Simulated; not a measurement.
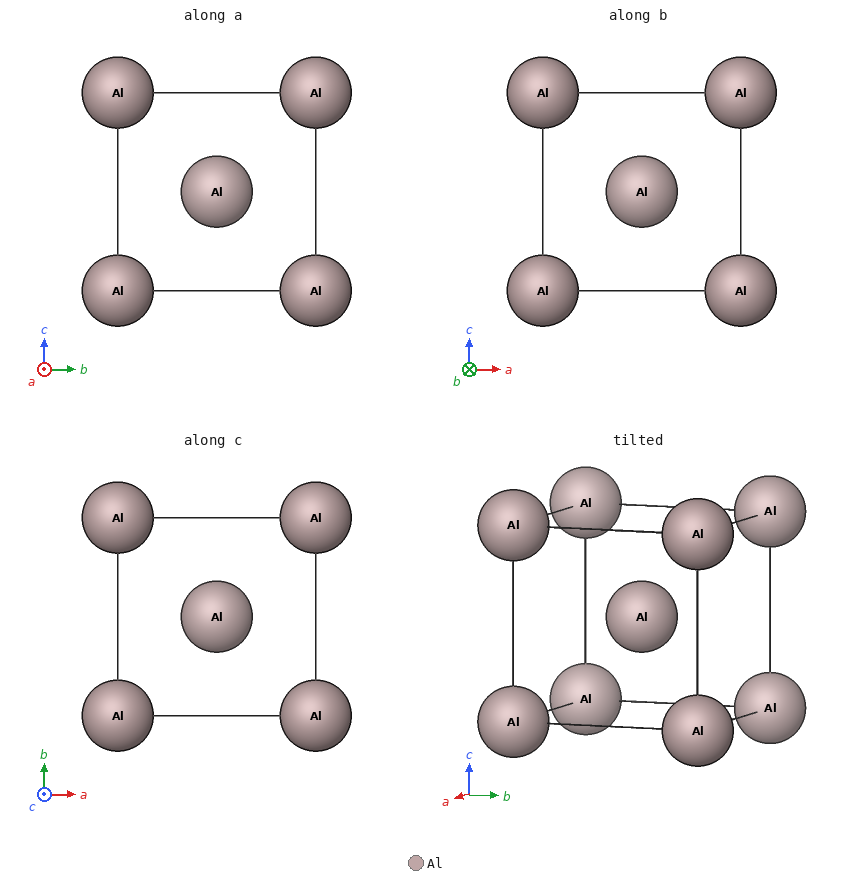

A spheres-only rendering, viewed along the a axis, along the b axis, along the c axis and slightly off an axis. The wireframe shows the conventional unit cell.

Lattice parameters: a = 3.313 Å, b = 3.313 Å, c = 3.313 Å, α = 90.00°, β = 90.00°, γ = 90.00°. Put a along x and b in the xy plane.

> Write down what is shown as a POSCAR file.

```
Al
1.0
     3.313    0.000    0.000
     0.000    3.313    0.000
     0.000    0.000    3.313
Al
2
Direct
  0.0000 0.0000 0.0000
  0.5000 0.5000 0.5000
```

The cell started as a structure type filled with this element by a generator (whether the element takes this form wasn't checked). Cell shown after relaxation with DFT, BLYP, plane waves (420 eV) with PAW, scalar-relativistic.

Cost: the BLYP relaxation behind this took 3.2 s on 2 threads of Arm Neoverse V1. The host was shared with other jobs. The program was a development build.
